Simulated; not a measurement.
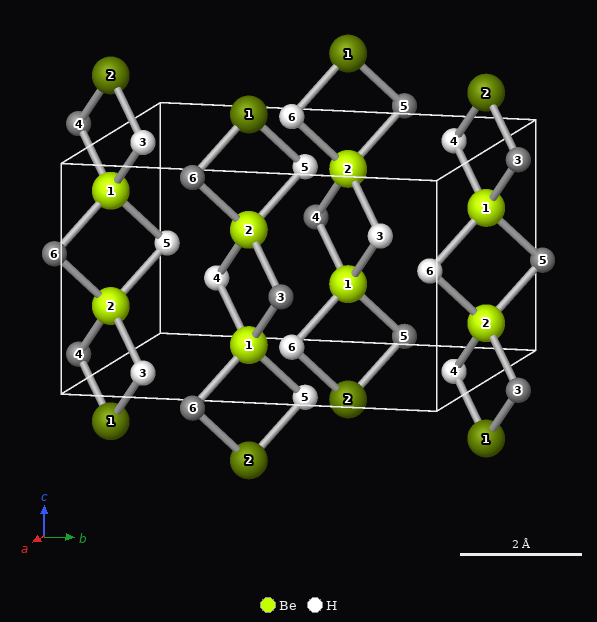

**Figure 1.** The structure as given in the input (ball-and-stick view of the cell 2 times as large as that of the calculation, set on its symmetry axes, seen slightly off an axis; neighbours outside the cell are drawn fainter; atoms are numbered from 1 in the order of the input). An atom can appear more than once, as a periodic image.

## BeH2: geometry relaxation

BeH2 (Ibam, 6 atoms in the cell), computed with DFT PBE, scalar-relativistic, plane waves, PAW, no spin polarisation.

The structure was made by a generator, so it may or may not be a known phase. Figures and captions count atoms from 1; the log counts them from 0 in places.

## Input file
```yaml
crystal:
  lattice:
    - [-3.1181551789, 3.2242191691, 1.9376561689]
    - [3.1181551789, -3.2242191691, 1.9376561689]
    - [3.1181551789, 3.2242191691, -1.9376561689]
  atoms:
    - { symbol: Be, position: [0.75, 0.25, 0.5] }
    - { symbol: Be, position: [0.25, 0.75, 0.5] }
    - { symbol: H, position: [0.1178451552, 0.6218744869, 0.7397196421] }
    - { symbol: H, position: [0.8821548448, 0.3781255131, 0.2602803579] }
    - { symbol: H, position: [0.6178451552, 0.8781255131, 0.4959706683] }
    - { symbol: H, position: [0.3821548448, 0.1218744869, 0.5040293317] }
basis:
  ecutwfc: 420
kpoints:
  mp_grid: { grid: [8, 8, 8] }
hamiltonian:
  xc: pbe
scf:
  occupations: { method: gaussian, width: 0.02 }
output:
  forces: true
  stress: true
  eigenvalues: true
relax:
  adjacent_minimum: "off"
  f_tol: 0.01
  max_steps: 30
  cell: { stress_tol: 0.1, fix: [volume] }
```

Machine: 1 thread of Arm Neoverse N1, 60 GiB of memory available, shared host.

Run as:
```bash
dft run input.yaml --threads 1 --pin off --max-ram 2560MiB --backend cpu --events-out ev --progress --plain --runs-dir out
```

## Output
```
Engine: dft, aarch64-unknown-linux-gnu
Pseudopotentials: kind: paw
Pseudopotential: Be, paw, valence charge 2, recommended cutoff 420 eV (normal), Be.paw
Pseudopotential: H, paw, valence charge 1, recommended cutoff 420 eV (normal), H.paw
Functional definition: PBE
  parameter kappa = 0.804
  parameter beta = 0.06672455060314922
  exchange = pbe_x(kappa = kappa, mu = beta*pi^2/3)
  correlation = pbe_c(beta = beta)
Crystal: 6 atoms, lattice volume = 77.922 Å³
Basis set: ecut = 420 eV, 1527 PW (Γ), exchange–correlation on 72×72×72 points (8 copies of the dense FFT grid, shifted against one another)
Bands: 10, of which v1, the nominal top of the filled ones, is band 4 counted from 1 (3 counted from 0)
Symmetry: 8 space group operations
Space group: Ibam (ITA 72), of the structure as read, at distance tolerance 4.3e-5 Å
k-points: 95 of 512
Non-local potential: Be, projectors of the file, l = 0: 2, l = 1: 2, l = 2: 1
Non-local potential: H, projectors of the file, l = 0: 2, l = 1: 1
PAW form: soft (Blöchl's): semilocal exchange-correlation on the pseudo side does not see the compensation charge
PAW one-centre angular grid: Be, 110 points (default); XC on 64 Gauss nodes
PAW one-centre angular grid: H, 110 points (default); XC on 64 Gauss nodes
Initial density: superposition of atomic densities (neutral atoms: chi_scale 0, normalization atom), corrected by the library's trained network
Initial wavefunctions: pseudopotential atomic-orbital guess
Functional: x = pbe(κ = 0.804, μ = 0.2195149727645171), c = pbe(β = 0.06672455060314922)
SCF iter   1: F=—  HF=-249.161581 eV  |F-HF|=—  |Δ(HF+E_count)|=         —  Δρ=3.84e-3  dr2=2.57e-2  ethr=1.77e-3  ⟨swp⟩=6.2  Hψ=7449  notcnv=0
preconditioner: auto → none  [insulator: Δε(μ)=5.483 eV  Ē_g=11.097 eV  σ=0.020 eV  W_gap=1.00  n_scr=4 (ndim 8)  ℏωp=11.9 eV  f_vac=0.166  D(μ)=0.00/eV (n_scr^D=0)  ε∞_Penn≈2.1]
SCF iter   2: F=—  HF=-249.160258 eV  |F-HF|=—  |Δ(HF+E_count)|=   1.32e-3  Δρ=1.15e-3  dr2=1.03e-3  ethr=3.22e-4  ⟨swp⟩=2.9  Hψ=2442  notcnv=0  defer=131
SCF iter   3: F=—  HF=-249.160581 eV  |F-HF|=—  |Δ(HF+E_count)|=   3.23e-4  Δρ=4.47e-4  dr2=1.14e-4  ethr=1.29e-5  ⟨swp⟩=3.0  Hψ=1630  notcnv=0  defer=131
SCF iter   4: F=—  HF=-249.160508 eV  |F-HF|=—  |Δ(HF+E_count)|=   7.32e-5  Δρ=5.28e-5  dr2=1.58e-6  ethr=1.42e-6  ⟨swp⟩=2.1  Hψ=1615  notcnv=0  defer=131
SCF iter   5: F=—  HF=-249.160521 eV  |F-HF|=—  |Δ(HF+E_count)|=   1.38e-5  Δρ=4.07e-6  dr2=8.75e-9  ethr=1.97e-8  ⟨swp⟩=2.5  Hψ=1221  notcnv=0  defer=131
SCF iter   6: F=-249.160521 eV  HF=-249.160521 eV  |F-HF|=1.05e-10  |Δ(HF+E_count)|=   1.36e-8  Δρ=3.09e-7  dr2=8.49e-11  ethr=1.09e-10  ⟨swp⟩=6.2  Hψ=4216  notcnv=0
SCF 1 converged in 6 iterations: F = -249.160521 eV  dr2 = 8.49e-11
  greatest PAW one-centre occupation: 0.408 electrons in one spin orbital (limit 2), on the Be atom at site 1 (counted from 0), in its partial waves of l = 0
relax step   1: F+E_penalty+E_count = -249.16052148 eV  Δ(F+E_penalty+E_count) = +0.000e0 eV  max|allowed force component| = 1.211e-1 eV/Å  Δτ_max = 0.0000 Å  P = +1.328 GPa  Ω = 77.922 Å³  fix = [volume]  reactions: volume +1.328 GPa  (6 SCF iters, dr2 threshold 1.00e-7 eV, accepted)
Basis set: ecut = 420 eV, 1531 PW (Γ), exchange–correlation on 72×72×72 points (8 copies of the dense FFT grid, shifted against one another)
Initial density: handed on by an earlier stage of this run
Initial wavefunctions: those handed on with the density
iter 1 solved again at ethr=2.14e-5 eV; its pass at ethr=3.10e-3 eV (dr2=1.71e-3 eV) is discarded
SCF iter   1: F=—  HF=-249.167853 eV  |F-HF|=—  |Δ(HF+E_count)|=         —  Δρ=1.47e-3  dr2=1.67e-3  ethr=2.14e-5  ⟨swp⟩=1.1  Hψ=7272  notcnv=0
preconditioner: auto → none  [insulator: Δε(μ)=5.482 eV  Ē_g=11.074 eV  σ=0.020 eV  W_gap=1.00  n_scr=4 (ndim 8)  ℏωp=11.9 eV  f_vac=0.140  D(μ)=0.00/eV (n_scr^D=0)  ε∞_Penn≈2.2]
SCF iter   2: F=—  HF=-249.167301 eV  |F-HF|=—  |Δ(HF+E_count)|=   5.52e-4  Δρ=5.13e-4  dr2=9.61e-5  ethr=2.09e-5  ⟨swp⟩=2.8  Hψ=1432  notcnv=0
SCF iter   3: F=—  HF=-249.167315 eV  |F-HF|=—  |Δ(HF+E_count)|=   1.45e-5  Δρ=1.43e-4  dr2=5.68e-6  ethr=1.20e-6  ⟨swp⟩=2.0  Hψ=1272  notcnv=0
SCF iter   4: F=-249.167318 eV  HF=-249.167318 eV  |F-HF|=3.69e-9  |Δ(HF+E_count)|=   2.83e-6  Δρ=4.17e-6  dr2=7.66e-9  ethr=7.50e-9  ⟨swp⟩=6.0  Hψ=4897  notcnv=0
SCF 2 converged in 4 iterations: F = -249.167318 eV  dr2 = 7.66e-9
  greatest PAW one-centre occupation: 0.404 electrons in one spin orbital (limit 2), on the Be atom at site 1 (counted from 0), in its partial waves of l = 0
relax step   2: F+E_penalty+E_count = -249.16731787 eV  Δ(F+E_penalty+E_count) = -6.796e-3 eV  max|allowed force component| = 5.003e-2 eV/Å  Δτ_max = 0.0100 Å  P = +0.773 GPa  Ω = 77.922 Å³  energy of the carried Pulay correction = -8.969e-18 eV  fix = [volume]  reactions: volume +0.773 GPa  (4 SCF iters, dr2 threshold 6.00e-7 eV, accepted)
Basis set: ecut = 420 eV, 1523 PW (Γ), exchange–correlation on 72×72×72 points (8 copies of the dense FFT grid, shifted against one another)
iter 1 solved again at ethr=2.20e-5 eV; its pass at ethr=3.10e-3 eV (dr2=1.76e-3 eV) is discarded
SCF iter   1: F=—  HF=-249.170321 eV  |F-HF|=—  |Δ(HF+E_count)|=         —  Δρ=1.42e-3  dr2=1.70e-3  ethr=2.20e-5  ⟨swp⟩=1.6  Hψ=7429  notcnv=0
preconditioner: auto → none  [insulator: Δε(μ)=5.444 eV  Ē_g=11.020 eV  σ=0.020 eV  W_gap=1.00  n_scr=4 (ndim 8)  ℏωp=11.9 eV  f_vac=0.137  D(μ)=0.00/eV (n_scr^D=0)  ε∞_Penn≈2.2]
SCF iter   2: F=—  HF=-249.169743 eV  |F-HF|=—  |Δ(HF+E_count)|=   5.78e-4  Δρ=4.75e-4  dr2=9.17e-5  ethr=2.12e-5  ⟨swp⟩=3.0  Hψ=1682  notcnv=0
SCF iter   3: F=—  HF=-249.169758 eV  |F-HF|=—  |Δ(HF+E_count)|=   1.45e-5  Δρ=1.32e-4  dr2=5.39e-6  ethr=1.15e-6  ⟨swp⟩=2.0  Hψ=1310  notcnv=0
SCF iter   4: F=-249.169761 eV  HF=-249.169761 eV  |F-HF|=5.39e-9  |Δ(HF+E_count)|=   2.82e-6  Δρ=4.05e-6  dr2=7.43e-9  ethr=7.50e-9  ⟨swp⟩=6.0  Hψ=4958  notcnv=0
SCF 3 converged in 4 iterations: F = -249.169761 eV  dr2 = 7.43e-9
  greatest PAW one-centre occupation: 0.399 electrons in one spin orbital (limit 2), on the Be atom at site 1 (counted from 0), in its partial waves of l = 0
relax step   3: F+E_penalty+E_count = -249.16976052 eV  Δ(F+E_penalty+E_count) = -2.443e-3 eV  max|allowed force component| = 7.800e-3 eV/Å  Δτ_max = 0.0077 Å  P = +0.193 GPa  Ω = 77.922 Å³  energy of the carried Pulay correction = +1.794e-17 eV  fix = [volume]  reactions: volume +0.193 GPa  (4 SCF iters, dr2 threshold 6.00e-7 eV, accepted)
Initial wavefunctions: pseudopotential atomic-orbital guess (no wavefunctions were taken with the density)
iter 1 solved again at ethr=7.03e-6 eV; its pass at ethr=3.10e-3 eV (dr2=5.62e-4 eV) is discarded
SCF iter   1: F=—  HF=-249.169261 eV  |F-HF|=—  |Δ(HF+E_count)|=         —  Δρ=8.05e-5  dr2=1.78e-7  ethr=7.03e-6  ⟨swp⟩=2.0  Hψ=9700  notcnv=0
eigensolver tolerance schedule: the retry pair's looser diagonalisation over-reported the residual by 3149.23 of it (diagonalisation noise at an unbounded share of the residual, at the tolerance the schedule requests for it); recorded, not acted on — ethr = c·dr2/N_el stays at c = 1.0e-1
preconditioner: auto → none  [insulator: Δε(μ)=5.445 eV  Ē_g=11.031 eV  σ=0.020 eV  W_gap=1.00  n_scr=4 (ndim 8)  ℏωp=11.9 eV  f_vac=0.138  D(μ)=0.00/eV (n_scr^D=0)  ε∞_Penn≈2.2]
SCF iter   2: F=—  HF=-249.169602 eV  |F-HF|=—  |Δ(HF+E_count)|=   3.41e-4  Δρ=4.04e-5  dr2=4.39e-8  ethr=2.23e-9  ⟨swp⟩=2.7  Hψ=1847  notcnv=0
SCF iter   3: F=—  HF=-249.169733 eV  |F-HF|=—  |Δ(HF+E_count)|=   1.31e-4  Δρ=6.29e-6  dr2=4.27e-9  ethr=5.49e-10  ⟨swp⟩=2.0  Hψ=1330  notcnv=0
SCF iter   4: F=—  HF=-249.169736 eV  |F-HF|=—  |Δ(HF+E_count)|=   2.97e-6  Δρ=5.99e-7  dr2=2.53e-10  ethr=5.34e-11  ⟨swp⟩=2.8  Hψ=1389  notcnv=0
SCF iter   5: F=-249.169736 eV  HF=-249.169736 eV  |F-HF|=3.55e-10  |Δ(HF+E_count)|=  1.61e-10  Δρ=1.65e-7  dr2=1.55e-11  ethr=3.00e-12  ⟨swp⟩=4.0  Hψ=2498  notcnv=0
SCF 4 converged in 5 iterations: F = -249.169736 eV  dr2 = 1.55e-11
relax step   4: F+E_penalty+E_count = -249.16973576 eV  Δ(F+E_penalty+E_count) = +2.476e-5 eV  max|allowed force component| = 7.809e-3 eV/Å  Δτ_max = 0.0000 Å  P = +0.193 GPa  Ω = 77.922 Å³  fix = [volume]  reactions: volume +0.193 GPa  stress off target by 9.36e-2 GPa on what of the cell is left free  SCF on the basis re-selected at this cell (its energy is not comparable with the rows above)  (5 SCF iters)
```

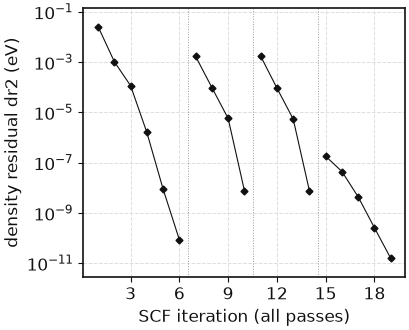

**Figure 2.** Convergence of the self-consistent field: density residual dr2 against the SCF iteration. The dotted lines part the SCF passes of the relaxation: geometry steps, rejected trials and re-solves on a re-selected basis. The passes take 6, 4, 4 and 5 iterations.

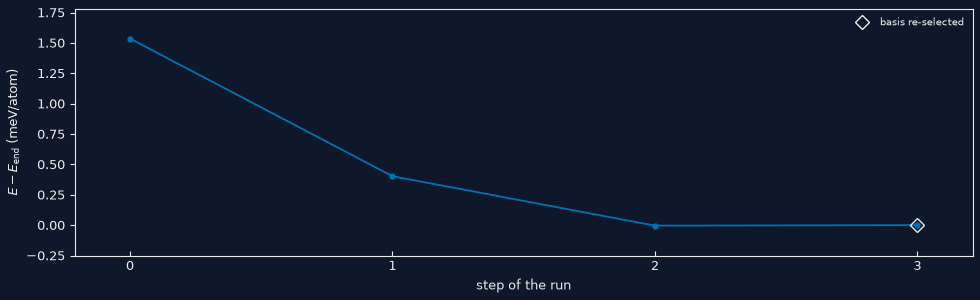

**Figure 3.** Progress of the relaxation, step by step (the first geometry is step 0 here and step 1 in the log).

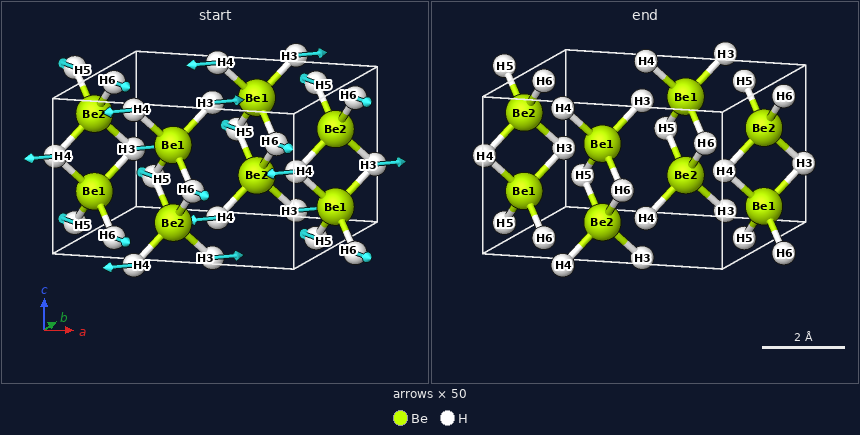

**Figure 4.** Before (left) and after (right) the relaxation, at one scale (ball-and-stick view of the cell 2 times as large as that of the calculation, set on its symmetry axes, with bonded neighbours outside it, seen slightly off an axis). The teal arrows give the displacements (without the part carried along by the change of the cell), magnified 50 times. The largest moves relative to the cell, 0.018 Å, are those of H3, H4, H5 and H6. Be stays in place. The drawn cell changes at constant volume: a 6.236 → 6.200 Å (−0.6 %), b 6.448 → 6.414 Å (−0.5 %), c 3.875 → 3.918 Å (+1.1 %). Distances before and after: Be1–H3 1.447 → 1.463 Å. The space group stays Ibam (No. 72). After 2 geometry steps the energy has fallen by 1.5 meV per atom. The largest force component goes from 0.12 to 0.0078 eV/Å. The pressure goes from 1.33 to 0.19 GPa. A last SCF at the same geometry on a re-selected plane-wave basis shifts the energy by +0.0 meV per atom. (Atoms are counted from 1 in the order of the input.)

```
basis re-selected at this cell: Δ(F+E_penalty+E_count) = +2.476e-5 eV, ΔP = -0.000 GPa vs the last step (what re-selecting the basis moved, of the pressure what is left beyond the Pulay correction that the steps carried, after the strain that the cell walked since its last selection, with what the two solves' SCF thresholds leave and, on support functions, any second-order correction that the steps lacked; it is no measure of the basis error at this ecutwfc). This SCF's stress stands 9.36e-2 GPa from its target on what of the cell is left free (relax.cell.stress_tol is 1.00e-1 GPa) and its largest allowed force component is 7.81e-3 eV/Å (relax.f_tol is 1.00e-2 eV/Å): within both
SCF converged after 5 iterations
Free energy (F): -249.169736 eV
Harris-Foulkes:  -249.169736 eV  (|F-HF|=3.55e-10)
Internal energy: -249.169736 eV  (E = F + TS)
E sigma→0 (E₀):  -249.169736 eV
Fermi energy:    -1.478916 eV
--- Per-component energies (eV) ---
  E_band       = -48.430574
  E_kinetic    = 94.676683
  E_local      = -173.303155  (includes V_loc(G=0)·N_el)
  E_nonlocal   = 16.024349
  E_hartree    = 52.898307
  E_xc         = -74.102021
  E_vxc        = -85.903245  (∫ρ·V_xc dr)
  E_paw        = -121.488828  (= ΣΔE_a)
  E_vpaw       = -5.716643  (= ΣTr[D̂ρ^β])
  E_aug_tail   = -0.005186  (compensation charges beyond the density's cutoff)
  E_ewald      = -43.869885
  E_smearing   = -0.000000  (= −TS)
  E_closure    = 0.000000  (closes the sum)
  Σ components = -249.169736   (vs F -249.169736, Δ=0.00e0)
--- Forces (eV/Å), atoms counted from 1 ---
  atom   1  Be    -0.00000000     0.00000000     0.00000000
  atom   2  Be     0.00000000     0.00000000    -0.00000000
  atom   3  H      0.00780875     0.00774656     0.00000000
  atom   4  H     -0.00780875    -0.00774656     0.00000000
  atom   5  H     -0.00780875     0.00774656     0.00000000
  atom   6  H      0.00780875    -0.00774656    -0.00000000
  max |Σ_I F_I| component: 2.60e-18 eV/Å
--- Stress (GPa, compression-positive) ---
        0.237248       0.000000       0.000000
        0.000000       0.242713      -0.000000
        0.000000      -0.000000       0.099625
  P = ⅓ Tr σ = 0.1932 GPa (1.932 kbar)
--- Band table (eV; the first three rows and the last of 95) ---
  k-point 0: bands = ["-9.1967", "-5.7625", "-4.4637", "-4.4318", "3.0734", "3.4808", "5.6007", "5.7029", "5.7125", "6.1404"]
  k-point 1: bands = ["-9.1536", "-5.7696", "-4.6112", "-4.4378", "3.2328", "3.6325", "5.4141", "5.7054", "5.9473", "6.1322"]
  k-point 2: bands = ["-9.0419", "-5.7835", "-4.9879", "-4.4172", "3.4832", "4.1162", "5.1640", "5.7185", "6.0523", "6.6546"]
  k-point 94: bands = ["-8.5219", "-5.7983", "-5.4231", "-5.3785", "3.1699", "4.2872", "6.6391", "6.7796", "7.1627", "7.1943"]
--- Relaxed structure (3 steps of the walk, 3 accepted, 1 SCFs on fresh bases) ---
  F+E_penalty+E_count = -249.16973576 eV   max|allowed force component| = 7.809e-3 eV/Å   (the final SCF, on the basis selected at the relaxed cell)
  cell:  # Å, volume = 77.9218 Å³
    - [-3.100211344567924, 3.207152692195483, 1.9592418881910023]
    - [3.100211344567924, -3.207152692195483, 1.9592418881910023]
    - [3.100211344567924, 3.207152692195483, -1.9592418881910023]
  atoms:
    - { symbol: Be, position: [0.7500000000000002, 0.2500000000000001, 0.5000000000000001] }
    - { symbol: Be, position: [0.25, 0.75, 0.4999999999999999] }
    - { symbol: H, position: [0.1197621841239804, 0.6239241591754254, 0.7436863432994059] }
    - { symbol: H, position: [0.8802378158760195, 0.37607584082457457, 0.25631365670059403] }
    - { symbol: H, position: [0.6197621841239805, 0.8760758408245747, 0.495838024948555] }
    - { symbol: H, position: [0.3802378158760195, 0.12392415917542547, 0.5041619750514449] }
```

## Trajectory as extended XYZ (Å, eV, eV/Å), 4 frames, from step=1 to step=4
```
6
Lattice="-3.1182 3.2242 1.9377 3.1182 -3.2242 1.9377 3.1182 3.2242 -1.9377" Properties=species:S:1:pos:R:3:forces:R:3 step=1 energy=-249.16052 pressure_GPa=1.33
Be    0.0000    3.2242    0.9688    0.0000   0.0000   0.0000
Be    3.1182    0.0000    0.9688    0.0000   0.0000   0.0000
H     3.8782    0.7599    0.0000    0.1211   0.1210   0.0000
H    -0.7600    2.4643    1.9377   -0.1211  -0.1210   0.0000
H     2.3581    0.7599    1.9377   -0.1211   0.1210   0.0000
H     0.7600    2.4643    0.0000    0.1211  -0.1210   0.0000
6
Lattice="-3.1118 3.2181 1.9453 3.1118 -3.2181 1.9453 3.1118 3.2181 -1.9453" Properties=species:S:1:pos:R:3:forces:R:3 step=2 energy=-249.16732 pressure_GPa=0.77
Be    0.0000    3.2181    0.9727    0.0000   0.0000   0.0000
Be    3.1118    0.0000    0.9727    0.0000   0.0000   0.0000
H     3.8774    0.7655    0.0000    0.0500   0.0499   0.0000
H    -0.7657    2.4526    1.9453   -0.0500  -0.0499   0.0000
H     2.3461    0.7655    1.9453   -0.0500   0.0499   0.0000
H     0.7657    2.4526    0.0000    0.0500  -0.0499   0.0000
6
Lattice="-3.1002 3.2072 1.9592 3.1002 -3.2072 1.9592 3.1002 3.2072 -1.9592" Properties=species:S:1:pos:R:3:forces:R:3 step=3 energy=-249.16976 pressure_GPa=0.19
Be    0.0000    3.2072    0.9796    0.0000   0.0000   0.0000
Be    3.1002    0.0000    0.9796    0.0000   0.0000   0.0000
H     3.8686    0.7682    0.0000    0.0078   0.0077   0.0000
H    -0.7684    2.4390    1.9592   -0.0078  -0.0077   0.0000
H     2.3318    0.7682    1.9592   -0.0078   0.0077   0.0000
H     0.7684    2.4390    0.0000    0.0078  -0.0077   0.0000
6
Lattice="-3.1002 3.2072 1.9592 3.1002 -3.2072 1.9592 3.1002 3.2072 -1.9592" Properties=species:S:1:pos:R:3:forces:R:3 step=4 energy=-249.16974 pressure_GPa=0.19
Be    0.0000    3.2072    0.9796    0.0000   0.0000   0.0000
Be    3.1002    0.0000    0.9796    0.0000   0.0000   0.0000
H     3.8686    0.7682    0.0000    0.0078   0.0077   0.0000
H    -0.7684    2.4390    1.9592   -0.0078  -0.0077   0.0000
H     2.3318    0.7682    1.9592   -0.0078   0.0077   0.0000
H     0.7684    2.4390    0.0000    0.0078  -0.0077   0.0000
```

## Key numbers

| quantity | value |
| --- | --- |
| outcome | converged |
| space group (tolerance 0.01 Å) | Ibam (72) |
| electrons treated | 8 |
| free energy | −249.1697 eV |
| Fermi energy | −1.479 eV |
| gap on the k-point mesh | 5.45 eV |
| pressure | 0.19 GPa |
| final volume | 77.92 Å³ |
| largest force (length of the vector) at the end | 0.011 eV/Å |
| final cell | a = 4.872 Å, b = 4.872 Å, c = 4.872 Å, α = 100.96°, β = 97.66°, γ = 132.57° |
| wall time | 31 s |
| peak memory | 0.39 GiB |
